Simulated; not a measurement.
System: MgZrN$_{2}$, space group R-3m, 4 atoms in the primitive cell, relaxed with r2SCAN; unstrained, a = 3.214 Å, c = 15.384 Å (hexagonal axes). All lengths are scaled by the strain listed, and the atoms are relaxed again with r2SCAN. Points keep the names and reduced coordinates of the unstrained primitive cell. Level of theory: PBE, built-in PAW set, no spin polarisation, no spin-orbit coupling, 10×10×10 k mesh, 420 eV cutoff.

At 0 % the lowest conduction levels at the points plotted lie 1.07 eV (F), 2.33 eV (L), 2.98 eV (Γ) and 3.08 eV (Z) above the valence top at Γ.

Q: How does each level move from −5 % to 0 %?

A: F rises by 0.36 eV, L stays within 0.02 eV, Γ falls by 0.27 eV and Z falls by 0.34 eV. Straight lines through the points have slopes of +73 at F, −4 at L, −55 at Γ and −68 at Z (meV for each 1 % of strain). The lowest is the one at F, over the whole range, so among these points the gap stays indirect.

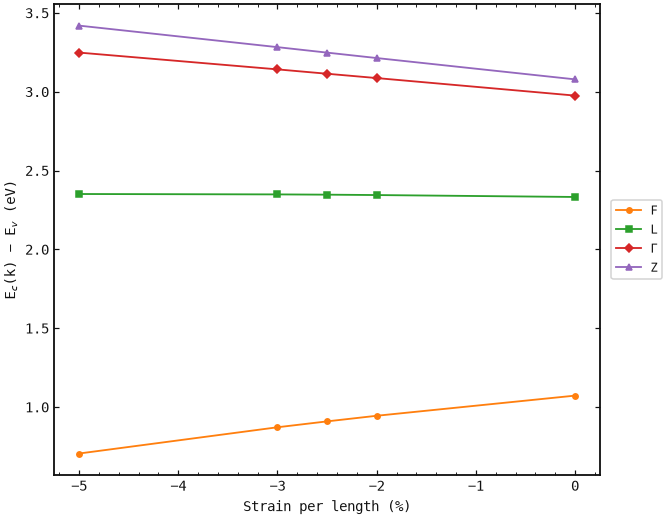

Lowest conduction level at each named k point, counted from the valence-band top at Γ. The names follow the standardised cell of this lattice; in reduced coordinates of the cell that was run, F is (0.5, 0, 0.5), L is (0.5, 0, 0) and Z is (0.5, 0.5, 0.5).

| strain | F (eV) | L (eV) | Γ (eV) | Z (eV) |
| --- | --- | --- | --- | --- |
| −5 % | 0.71 | 2.35 | 3.25 | 3.42 |
| −3 % | 0.87 | 2.35 | 3.14 | 3.28 |
| −2.5 % | 0.91 | 2.35 | 3.11 | 3.25 |
| −2 % | 0.94 | 2.34 | 3.09 | 3.21 |
| 0 % | 1.07 | 2.33 | 2.98 | 3.08 |

LDA, GGA and most meta-GGA functionals understate gaps. The cell was built by a generator and needn't be a form met in nature.

Time and hardware: 5 timed runs behind this (PBE single point; inputs of 4 atoms) took 1.5 to 6.2 s of wall time each (median 3.4 s), on 2 threads (processor not recorded). The program was a development build.
